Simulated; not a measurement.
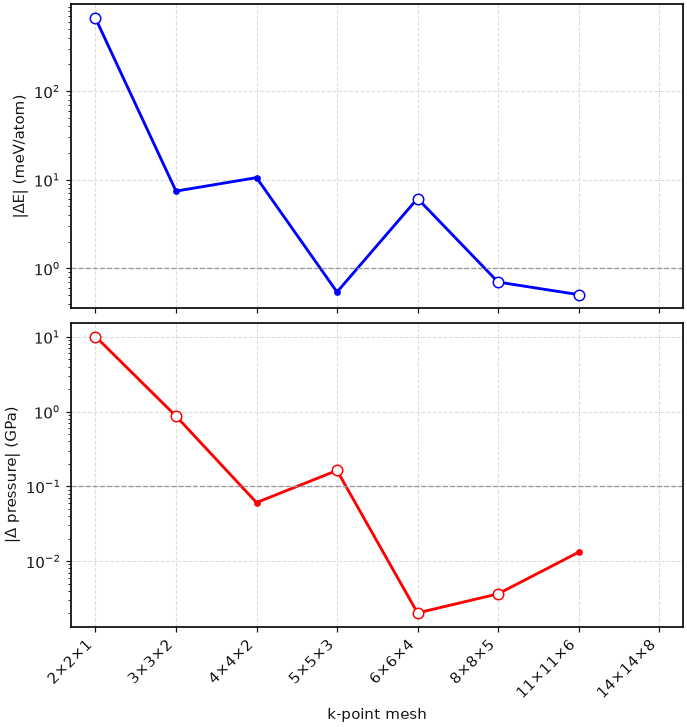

Scan of the k-point mesh.
- system: Gd (P6_3/mmc, 2 atoms in the cell)
- method: DFT, r2SCAN, plane waves (500 eV) with PAW, scalar-relativistic; Fermi–Dirac smearing of 0.05 eV, collinear spins
ΔE is the free energy less its value at the densest setting, 14×14×8.
Dashed lines or grey bands mark the tolerance: 1 meV/atom and 0.1 GPa.
On logarithmic panels, open markers lie below the reference value and filled ones above.

Question: What is enough for the free energy to 1 meV/atom?

Answer: The free energy is within 1 meV/atom of the densest setting's value from 8×8×5 on. The agreement at 5×5×3 is by chance. It is off by 670 meV/atom at 2×2×1, 11 meV/atom at 4×4×2 and 6.1 meV/atom at 6×6×4.

Question: How does the pressure behave (tolerance 0.1 GPa)?

Answer: The pressure is within 0.1 GPa of the densest setting's value from 6×6×4 on. The agreement at 4×4×2 is by chance. It is off by 10 GPa at 2×2×1, 0.061 GPa at 4×4×2 and 0.16 GPa at 5×5×3.

Time and hardware: 8 timed runs behind this (inputs of 2 atoms) took 5.9 to 59 s of wall time each (median 11 s), on 2 threads of Arm Neoverse V2. The hosts were shared, and the program was a development build.
